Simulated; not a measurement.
# Run report: MgO, geometry relaxation (part 2 of 2)

MgO (P6₃mc, 4 atoms in the cell); DFT, PBE, PAW with the program's default frozen-core files, scalar-relativistic, no spin polarisation; cutoff 420 eV, 12×12×7 k-mesh, Fermi–Dirac smearing of 0.05 eV. The structure was built on a prototype by a generator; it need not be a known phase. It belongs to a series of runs on one base structure; here: wurtzite relaxed under pressure, PAW files.

Geometry of the input (Å; fractional positions):
```
2.9938  0.0000  0.0000
-1.4969  2.5927  0.0000
0.0000  0.0000  4.8798
Mg 0.3333  0.6667  0.0000
Mg 0.6667  0.3333  0.5000
O  0.3333  0.6667  0.3760
O  0.6667  0.3333  0.8760
```

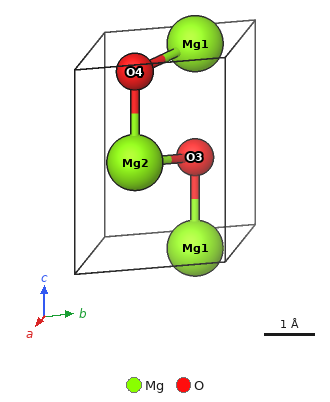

**Figure 1.** The geometry at step 6 of the log (ball-and-stick view of the cell of the calculation, seen slightly off an axis; atoms are numbered from 1 in the order of the input).

**Output, continued**
```
Crystal: 4 atoms, lattice volume = 38.161 Å³
preconditioner: auto → none  [insulator: Δε(μ)=4.198 eV  Ē_g=16.342 eV  σ=0.050 eV  W_gap=1.00  n_scr=8 (ndim 8)  ℏωp=24.0 eV  f_vac=0.039  D(μ)=0.00/eV (n_scr^D=0)  ε∞_Penn≈3.2]
SCF 12 converged in 5 iterations: F = -4987.522529 eV  dr2 = 7.67e-8
  Residual-converged pass: ⟨swp⟩=1.0  Hψ=1825  notcnv=0  max |occ|·‖R‖ = 7.0e-9 eV (tolerance 1.0e-8 eV)  dr2=7.67e-8  dr2_onsite=1.35e-8  max |Δocc| = 0.0e0
relax step  12: F+E_penalty+E_count = -4987.52252945 eV  Δ(F+E_penalty+E_count) = -5.952e-2 eV  max|allowed force component| = 1.693e-3 eV/Å  Δτ_max = 0.0001 Å  P = +31.137 GPa  Ω = 38.161 Å³  energy of the carried Pulay correction = -1.105e-3 eV  (5 SCF iters, dr2 threshold 4.00e-7 eV, accepted)
Crystal: 4 atoms, lattice volume = 38.181 Å³
preconditioner: auto → none  [insulator: Δε(μ)=4.197 eV  Ē_g=16.343 eV  σ=0.050 eV  W_gap=1.00  n_scr=8 (ndim 8)  ℏωp=24.0 eV  f_vac=0.037  D(μ)=0.00/eV (n_scr^D=0)  ε∞_Penn≈3.2]
SCF 13 converged in 4 iterations: F = -4987.526430 eV  dr2 = 1.76e-9
relax step  13: F+E_penalty+E_count = -4987.52642997 eV  Δ(F+E_penalty+E_count) = -3.901e-3 eV  max|allowed force component| = 8.895e-5 eV/Å  Δτ_max = 0.0001 Å  P = +31.006 GPa  Ω = 38.181 Å³  energy of the carried Pulay correction = -1.183e-3 eV  (4 SCF iters, dr2 threshold 1.19e-7 eV, accepted)
preconditioner: auto → none  [insulator: Δε(μ)=4.197 eV  Ē_g=16.343 eV  σ=0.050 eV  W_gap=1.00  n_scr=8 (ndim 8)  ℏωp=24.0 eV  f_vac=0.036  D(μ)=0.00/eV (n_scr^D=0)  ε∞_Penn≈3.2]
SCF 14 converged in 5 iterations: F = -4987.527769 eV  dr2 = 1.21e-11
relax step  14: F+E_penalty+E_count = -4987.52776939 eV  Δ(F+E_penalty+E_count) = -1.339e-3 eV  max|allowed force component| = 9.820e-5 eV/Å  Δτ_max = 0.0000 Å  P = +31.065 GPa  Ω = 38.181 Å³  stress off target by 8.94e-2 GPa  SCF on the basis re-selected at this cell (its energy is not comparable with the rows above)  (5 SCF iters)
basis re-selected at this cell: Δ(F+E_penalty+E_count) = -1.339e-3 eV, ΔP = +0.058 GPa vs the last step (what re-selecting the basis moved, of the pressure what is left beyond the Pulay correction that the steps carried, after the strain that the cell walked since its last selection, with what the two solves' SCF thresholds leave and, on support functions, any second-order correction that the steps lacked; it is no measure of the basis error at this ecutwfc). This SCF's stress stands 8.94e-2 GPa from its target on what of the cell is left free (relax.cell.stress_tol is 3.00e-2 GPa) and its largest allowed force component is 9.82e-5 eV/Å (relax.f_tol is 5.00e-3 eV/Å): not within both, so this SCF does not close the relaxation
Crystal: 4 atoms, lattice volume = 38.192 Å³
preconditioner: auto → none  [insulator: Δε(μ)=4.195 eV  Ē_g=16.340 eV  σ=0.050 eV  W_gap=1.00  n_scr=8 (ndim 8)  ℏωp=24.0 eV  f_vac=0.036  D(μ)=0.00/eV (n_scr^D=0)  ε∞_Penn≈3.2]
SCF 15 converged in 3 iterations: F = -4987.529711 eV  dr2 = 1.35e-8
relax step  15: F+E_penalty+E_count = -4987.52971136 eV  Δ(F+E_penalty+E_count) = -1.942e-3 eV  max|allowed force component| = 6.863e-5 eV/Å  Δτ_max = 0.0000 Å  P = +31.001 GPa  Ω = 38.192 Å³  energy of the carried Pulay correction = -3.790e-5 eV  (3 SCF iters, dr2 threshold 2.00e-8 eV, accepted)
iter 1 solved again at ethr=4.90e-8 eV; its pass at ethr=3.10e-3 eV (dr2=1.57e-5 eV) is discarded
SCF iter   1: F=—  HF=-4987.529634 eV  |F-HF|=—  |Δ(HF+E_count)|=         —  Δρ=9.37e-6  dr2=1.91e-8  ethr=4.90e-8  ⟨swp⟩=3.5  Hψ=11393  notcnv=0
SCF iter   2: F=—  HF=-4987.529743 eV  |F-HF|=—  |Δ(HF+E_count)|=   1.09e-4  Δρ=6.45e-6  dr2=3.97e-9  ethr=5.97e-11  ⟨swp⟩=3.0  Hψ=3640  notcnv=0
SCF iter   3: F=—  HF=-4987.529743 eV  |F-HF|=—  |Δ(HF+E_count)|=   2.64e-9  Δρ=2.98e-6  dr2=8.39e-10  ethr=1.24e-11  ⟨swp⟩=2.9  Hψ=3014  notcnv=0
SCF iter   4: F=—  HF=-4987.529743 eV  |F-HF|=—  |Δ(HF+E_count)|=   1.28e-9  Δρ=7.04e-7  dr2=1.51e-10  ethr=2.62e-12  ⟨swp⟩=2.0  Hψ=2162  notcnv=0
SCF iter   5: F=-4987.529743 eV  HF=-4987.529743 eV  |F-HF|=1.00e-11  |Δ(HF+E_count)|=  2.91e-11  Δρ=2.43e-7  dr2=1.36e-11  ethr=1.00e-12  ⟨swp⟩=4.9  Hψ=7334  notcnv=0
SCF 16 converged in 5 iterations: F = -4987.529743 eV  dr2 = 1.36e-11
relax step  16: F+E_penalty+E_count = -4987.52974322 eV  Δ(F+E_penalty+E_count) = -3.185e-5 eV  max|allowed force component| = 6.987e-5 eV/Å  Δτ_max = 0.0000 Å  P = +31.001 GPa  Ω = 38.192 Å³  stress off target by 1.76e-3 GPa  SCF on the basis re-selected at this cell (its energy is not comparable with the rows above)  (5 SCF iters)
basis re-selected at this cell: Δ(F+E_penalty+E_count) = -3.185e-5 eV, ΔP = +0.000 GPa vs the last step (what re-selecting the basis moved, of the pressure what is left beyond the Pulay correction that the steps carried, after the strain that the cell walked since its last selection, with what the two solves' SCF thresholds leave and, on support functions, any second-order correction that the steps lacked; it is no measure of the basis error at this ecutwfc). This SCF's stress stands 1.76e-3 GPa from its target on what of the cell is left free (relax.cell.stress_tol is 3.00e-2 GPa) and its largest allowed force component is 6.99e-5 eV/Å (relax.f_tol is 5.00e-3 eV/Å): within both
SCF converged after 5 iterations
Free energy (F): -4987.529743 eV
Harris-Foulkes:  -4987.529743 eV  (|F-HF|=1.00e-11)
Internal energy: -4987.529743 eV  (E = F + TS)
E sigma→0 (E₀):  -4987.529743 eV
Fermi energy:    9.993693 eV
--- Per-component energies (eV) ---
  E_band       = -590.992737
  E_kinetic    = 518.819467
  E_local      = -3479.117799  (includes V_loc(G=0)·N_el)
  E_nonlocal   = 286.632419
  E_hartree    = 1238.478696
  E_xc         = -212.461370
  E_vxc        = -272.367200  (∫ρ·V_xc dr)
  E_paw        = -899.181525  (= ΣΔE_a)
  E_vpaw       = -121.921980  (= ΣTr[D̂ρ^β])
  E_aug_tail   = 0.004997  (compensation charges beyond the density's cutoff)
  E_ewald      = -2440.704629
  E_smearing   = -0.000000  (= −TS)
  E_closure    = -0.000000  (closes the sum)
  Σ components = -4987.529743   (vs F -4987.529743, Δ=0.00e0)
--- Forces (eV/Å), atoms counted from 1 ---
  atom   1  Mg     0.00000000     0.00000000     0.00006672
  atom   2  Mg    -0.00000000    -0.00000000     0.00006672
  atom   3  O     -0.00000000     0.00000000    -0.00007302
  atom   4  O      0.00000000    -0.00000000    -0.00007302
  max |Σ_I F_I| component: 1.26e-5 eV/Å
--- Stress (GPa, compression-positive) ---
       31.001764       0.000000      -0.000000
        0.000000      31.001764       0.000000
       -0.000000       0.000000      30.999605
  P = ⅓ Tr σ = 31.0010 GPa (310.010 kbar)
--- Band table (eV; the first three rows and the last of 76) ---
  k-point 0: bands = ["-63.9495", "-63.9255", "-30.7659", "-30.7215", "-30.7215", "-30.6768", "-30.6768", "-30.6373", "-9.7479", "-7.9767", "3.7020", "5.8620", "5.8620", "6.8485", "6.8485", "7.8712", "12.0660", "18.5344", "21.2107", "21.5108"]
  k-point 1: bands = ["-63.9483", "-63.9267", "-30.7605", "-30.7192", "-30.7192", "-30.6790", "-30.6790", "-30.6446", "-9.6588", "-8.0605", "3.8147", "5.9059", "5.9059", "6.7937", "6.7937", "7.4675", "12.4645", "18.0486", "21.3937", "21.3937"]
  k-point 2: bands = ["-63.9449", "-63.9300", "-30.7448", "-30.7129", "-30.7129", "-30.6851", "-30.6851", "-30.6647", "-9.4090", "-8.2990", "4.1663", "6.0312", "6.0312", "6.5779", "6.6447", "6.6447", "13.3843", "16.9915", "21.3253", "21.3253"]
  k-point 75: bands = ["-63.9356", "-63.9356", "-30.7792", "-30.7792", "-30.7243", "-30.7084", "-30.6517", "-30.6517", "-8.3620", "-8.3620", "3.8424", "3.8424", "4.6419", "5.3021", "7.3086", "7.3086", "16.2830", "16.6732", "20.0774", "20.0774"]
--- Relaxed structure (13 steps of the walk, 13 accepted, 3 SCFs on fresh bases) ---
  F+E_penalty+E_count = -4987.52974322 eV   max|allowed force component| = 6.987e-5 eV/Å   (the final SCF, on the basis selected at the relaxed cell)
  cell:  # Å, volume = 38.1916 Å³
    - [3.3159024568212874, 3.197375763737079e-11, 1.8885439323846596e-33]
    - [-1.6579512284383338, 2.8716557640624805, -3.063022880590484e-33]
    - [3.0783266098319575e-33, -3.987832199100491e-33, 4.010830050458527]
  atoms:
    - { symbol: Mg, position: [0.3333333333333333, 0.6666666666666666, -0.06200098760588136] }
    - { symbol: Mg, position: [0.6666666666666665, 0.3333333333333333, 0.4379990123941186] }
    - { symbol: O, position: [0.3333333333333333, 0.6666666666666666, 0.4380009876058816] }
    - { symbol: O, position: [0.6666666666666665, 0.3333333333333333, 0.9380009876058815] }
```

**File rho_z.tsv**
```
# z_ang	rho[e/angstrom^3]
# format = dft-planar-average/11
# lattice	3.315902457	0.000000000	0.000000000
# lattice	-1.657951228	2.871655764	-0.000000000
# lattice	0.000000000	-0.000000000	4.010830050
# sites	4
# site	12	-0.000000000	1.914437176	-0.248675424
# site	12	1.657951228	0.957218588	1.756739601
# site	8	-0.000000000	1.914437176	1.756747523
# site	8	1.657951228	0.957218588	3.762162548
0.000000	1.467005e0
0.148549	8.491765e-1
0.297099	4.376725e-1
0.445648	2.528705e-1
0.594197	1.818034e-1
0.742746	1.601372e-1
0.891296	1.759471e-1
1.039845	2.372646e-1
1.188394	3.975124e-1
1.336943	7.697256e-1
1.485493	1.368779e0
1.634042	1.941169e0
1.782591	2.117518e0
1.931140	1.769681e0
2.079690	1.144758e0
2.228239	6.102833e-1
2.376788	3.238668e-1
2.525337	2.090096e-1
2.673887	1.661374e-1
2.822436	1.633285e-1
2.970985	1.992988e-1
3.119534	2.985451e-1
3.268084	5.508759e-1
3.416633	1.050328e0
3.565182	1.682884e0
3.713732	2.096140e0
3.862281	2.001031e0
```

**File v_z.tsv**
```
# z_ang	v_es[eV]	v_tot[eV]
# format = dft-planar-average/11
# xc	pbe
# density_cutoff_ev	1680
# datasets	Mg=:simpson_from_first_knot:soft	O=:simpson_from_first_knot:soft
# lattice	3.315902457	0.000000000	0.000000000
# lattice	-1.657951228	2.871655764	-0.000000000
# lattice	0.000000000	-0.000000000	4.010830050
# sites	4
# site	12	-0.000000000	1.914437176	-0.248675424
# site	12	1.657951228	0.957218588	1.756739601
# site	8	-0.000000000	1.914437176	1.756747523
# site	8	1.657951228	0.957218588	3.762162548
0.000000	-2.756435e0	-1.480950e1
0.148549	1.006000e0	-1.017130e1
0.297099	5.002256e0	-4.989295e0
0.445648	8.004644e0	-9.134370e-1
0.594197	9.232854e0	8.587009e-1
0.742746	9.541693e0	1.450817e0
0.891296	9.317732e0	1.006120e0
1.039845	8.294579e0	-5.143227e-1
1.188394	5.562264e0	-4.236673e0
1.336943	1.619218e0	-9.398612e0
1.485493	-2.234471e0	-1.417254e1
1.634042	-5.017236e0	-1.753144e1
1.782591	-5.754022e0	-1.838981e1
1.931140	-4.246434e0	-1.661356e1
2.079690	-9.566758e-1	-1.260619e1
2.228239	3.031530e0	-7.589039e0
2.376788	6.723915e0	-2.662278e0
2.525337	8.800147e0	1.952585e-1
2.673887	9.456473e0	1.270651e0
2.822436	9.496128e0	1.352629e0
2.970985	8.962068e0	4.324084e-1
3.119534	7.165784e0	-2.060178e0
3.268084	3.643903e0	-6.790270e0
3.416633	-3.720049e-1	-1.188549e1
3.565182	-3.836273e0	-1.611983e1
3.713732	-5.667823e0	-1.829069e1
3.862281	-5.273861e0	-1.783304e1
```

**Trajectory as extended XYZ (Å, eV, eV/Å), 16 frames, from step=1 to step=16**
```
4
Lattice="2.9938 0.0000 0.0000 -1.4969 2.5927 0.0000 0.0000 0.0000 4.8798" Properties=species:S:1:pos:R:3:forces:R:3 step=1 energy=-4986.61222 pressure_GPa=49.21
Mg    0.0000    1.7284    0.0000    0.0000   0.0000  -0.1548
Mg    1.4969    0.8642    2.4399    0.0000   0.0000  -0.1548
O     0.0000    1.7284    1.8348    0.0000   0.0000   0.1548
O     1.4969    0.8642    4.2747    0.0000   0.0000   0.1548
4
Lattice="3.0429 0.0000 0.0000 -1.5214 2.6352 0.0000 0.0000 0.0000 4.8876" Properties=species:S:1:pos:R:3:forces:R:3 step=2 energy=-4986.98752 pressure_GPa=39.43
Mg    0.0000    1.7568   -0.0076    0.0000   0.0000  -0.2285
Mg    1.5214    0.8784    2.4362    0.0000   0.0000  -0.2285
O     0.0000    1.7568    1.8453    0.0000   0.0000   0.2286
O     1.5214    0.8784    4.2891    0.0000   0.0000   0.2286
4
Lattice="3.1044 0.0000 0.0000 -1.5522 2.6885 0.0000 0.0000 0.0000 4.8568" Properties=species:S:1:pos:R:3:forces:R:3 step=3 energy=-4987.30142 pressure_GPa=30.40
Mg    0.0000    1.7923   -0.0242    0.0000   0.0000  -0.2652
Mg    1.5522    0.8962    2.4041    0.0000   0.0000  -0.2652
O     0.0000    1.7923    1.8504    0.0000   0.0000   0.2654
O     1.5522    0.8962    4.2788    0.0000   0.0000   0.2654
4
Lattice="3.1353 0.0000 0.0000 -1.5677 2.7153 0.0000 0.0000 0.0000 4.7618" Properties=species:S:1:pos:R:3:forces:R:3 step=4 energy=-4987.33016 pressure_GPa=29.47
Mg    0.0000    1.8102   -0.0466    0.0000   0.0000  -0.2647
Mg    1.5677    0.9051    2.3343    0.0000   0.0000  -0.2647
O     0.0000    1.8102    1.8371    0.0000   0.0000   0.2648
O     1.5677    0.9051    4.2180    0.0000   0.0000   0.2648
4
Lattice="3.1940 0.0000 0.0000 -1.5970 2.7661 0.0000 0.0000 0.0000 4.5270" Properties=species:S:1:pos:R:3:forces:R:3 step=5 energy=-4987.32146 pressure_GPa=29.06
Mg    0.0000    1.8440   -0.0985    0.0000   0.0000  -0.4395
Mg    1.5970    0.9220    2.1650    0.0000   0.0000  -0.4395
O     0.0000    1.8440    1.8006    0.0000   0.0000   0.4395
O     1.5970    0.9220    4.0641    0.0000   0.0000   0.4395
4
Lattice="3.2504 0.0000 0.0000 -1.6252 2.8149 0.0000 0.0000 0.0000 4.2950" Properties=species:S:1:pos:R:3:forces:R:3 step=6 energy=-4987.35736 pressure_GPa=28.22
Mg    0.0000    1.8766   -0.1469    0.0000   0.0000  -0.7810
Mg    1.6252    0.9383    2.0006    0.0000   0.0000  -0.7810
O     0.0000    1.8766    1.7618    0.0000   0.0000   0.7810
O     1.6252    0.9383    3.9093    0.0000   0.0000   0.7810
4
Lattice="3.3065 0.0000 0.0000 -1.6532 2.8635 0.0000 0.0000 0.0000 4.0567" Properties=species:S:1:pos:R:3:forces:R:3 step=7 energy=-4987.40369 pressure_GPa=28.78
Mg    0.0000    1.9090   -0.1967    0.0000   0.0000  -0.8678
Mg    1.6532    0.9545    1.8316    0.0000   0.0000  -0.8678
O     0.0000    1.9090    1.7221    0.0000   0.0000   0.8679
O     1.6532    0.9545    3.7505    0.0000   0.0000   0.8679
4
Lattice="3.2870 0.0000 0.0000 -1.6435 2.8466 0.0000 0.0000 0.0000 4.0296" Properties=species:S:1:pos:R:3:forces:R:3 step=8 energy=-4987.36586 pressure_GPa=32.26
Mg    0.0000    1.8977   -0.2517    0.0000   0.0000   0.0292
Mg    1.6435    0.9489    1.7631    0.0000   0.0000   0.0292
O     0.0000    1.8977    1.7668    0.0000   0.0000  -0.0292
O     1.6435    0.9489    3.7816    0.0000   0.0000  -0.0292
4
Lattice="3.2972 0.0000 0.0000 -1.6486 2.8554 0.0000 0.0000 0.0000 4.0229" Properties=species:S:1:pos:R:3:forces:R:3 step=9 energy=-4987.39993 pressure_GPa=30.96
Mg    0.0000    1.9036   -0.2494    0.0000   0.0000   0.0004
Mg    1.6486    0.9518    1.7620    0.0000   0.0000   0.0004
O     0.0000    1.9036    1.7621    0.0000   0.0000  -0.0004
O     1.6486    0.9518    3.7735    0.0000   0.0000  -0.0004
4
Lattice="3.2966 0.0000 0.0000 -1.6483 2.8550 0.0000 0.0000 0.0000 4.0236" Properties=species:S:1:pos:R:3:forces:R:3 step=10 energy=-4987.39887 pressure_GPa=31.00
Mg    0.0000    1.9033   -0.2495    0.0000   0.0000   0.0000
Mg    1.6483    0.9517    1.7623    0.0000   0.0000   0.0000
O     0.0000    1.9033    1.7623    0.0000   0.0000   0.0000
O     1.6483    0.9517    3.7742    0.0000   0.0000   0.0000
4
Lattice="3.2966 0.0000 0.0000 -1.6483 2.8550 0.0000 0.0000 0.0000 4.0236" Properties=species:S:1:pos:R:3:forces:R:3 step=11 energy=-4987.46301 pressure_GPa=33.05
Mg    0.0000    1.9033   -0.2495    0.0000   0.0000   0.0000
Mg    1.6483    0.9517    1.7623    0.0000   0.0000   0.0000
O     0.0000    1.9033    1.7623    0.0000   0.0000   0.0000
O     1.6483    0.9517    3.7742    0.0000   0.0000   0.0000
4
Lattice="3.3141 0.0000 0.0000 -1.6570 2.8701 0.0000 0.0000 0.0000 4.0120" Properties=species:S:1:pos:R:3:forces:R:3 step=12 energy=-4987.52253 pressure_GPa=31.14
Mg    0.0000    1.9134   -0.2486    0.0000   0.0000  -0.0017
Mg    1.6570    0.9567    1.7574    0.0000   0.0000  -0.0017
O     0.0000    1.9134    1.7572    0.0000   0.0000   0.0017
O     1.6570    0.9567    3.7632    0.0000   0.0000   0.0017
4
Lattice="3.3154 0.0000 0.0000 -1.6577 2.8712 0.0000 0.0000 0.0000 4.0110" Properties=species:S:1:pos:R:3:forces:R:3 step=13 energy=-4987.52643 pressure_GPa=31.01
Mg    0.0000    1.9141   -0.2487    0.0000   0.0000  -0.0001
Mg    1.6577    0.9571    1.7568    0.0000   0.0000  -0.0001
O     0.0000    1.9141    1.7568    0.0000   0.0000   0.0001
O     1.6577    0.9571    3.7623    0.0000   0.0000   0.0001
4
Lattice="3.3154 0.0000 0.0000 -1.6577 2.8712 0.0000 0.0000 0.0000 4.0110" Properties=species:S:1:pos:R:3:forces:R:3 step=14 energy=-4987.52777 pressure_GPa=31.06
Mg    0.0000    1.9141   -0.2487    0.0000   0.0000  -0.0001
Mg    1.6577    0.9571    1.7568    0.0000   0.0000  -0.0001
O     0.0000    1.9141    1.7568    0.0000   0.0000   0.0001
O     1.6577    0.9571    3.7623    0.0000   0.0000   0.0001
4
Lattice="3.3159 0.0000 0.0000 -1.6580 2.8717 0.0000 0.0000 0.0000 4.0108" Properties=species:S:1:pos:R:3:forces:R:3 step=15 energy=-4987.52971 pressure_GPa=31.00
Mg    0.0000    1.9144   -0.2487    0.0000   0.0000   0.0001
Mg    1.6580    0.9572    1.7567    0.0000   0.0000   0.0001
O     0.0000    1.9144    1.7567    0.0000   0.0000  -0.0001
O     1.6580    0.9572    3.7622    0.0000   0.0000  -0.0001
4
Lattice="3.3159 0.0000 0.0000 -1.6580 2.8717 0.0000 0.0000 0.0000 4.0108" Properties=species:S:1:pos:R:3:forces:R:3 step=16 energy=-4987.52974 pressure_GPa=31.00
Mg    0.0000    1.9144   -0.2487    0.0000   0.0000   0.0001
Mg    1.6580    0.9572    1.7567    0.0000   0.0000   0.0001
O     0.0000    1.9144    1.7567    0.0000   0.0000  -0.0001
O     1.6580    0.9572    3.7622    0.0000   0.0000  -0.0001
```

**Key numbers**

| quantity | value |
| --- | --- |
| outcome | converged |
| space group (tolerance 0.01 Å) | P6₃mc (186) → P6₃/mmc (194) |
| electrons treated | 32 |
| free energy | −4987.5297 eV |
| Fermi energy | 9.994 eV |
| gap on the k-point mesh | 4.19 eV |
| pressure | 31.00 GPa |
| final volume | 38.19 Å³ |
| largest force (length of the vector) at the end | under 0.001 eV/Å |
| final cell | a = 3.316 Å, b = 3.316 Å, c = 4.011 Å, α = 90.00°, β = 90.00°, γ = 120.00° |
| hardware | 1 thread of Intel Xeon (Sapphire Rapids), 64 GiB of memory available, shared host |
| wall time | 70 s |
| peak memory | 0.4 GiB |

**Notes**

The cell was relaxed to the target pressure of the input; what is minimised is then the enthalpy E + pV.
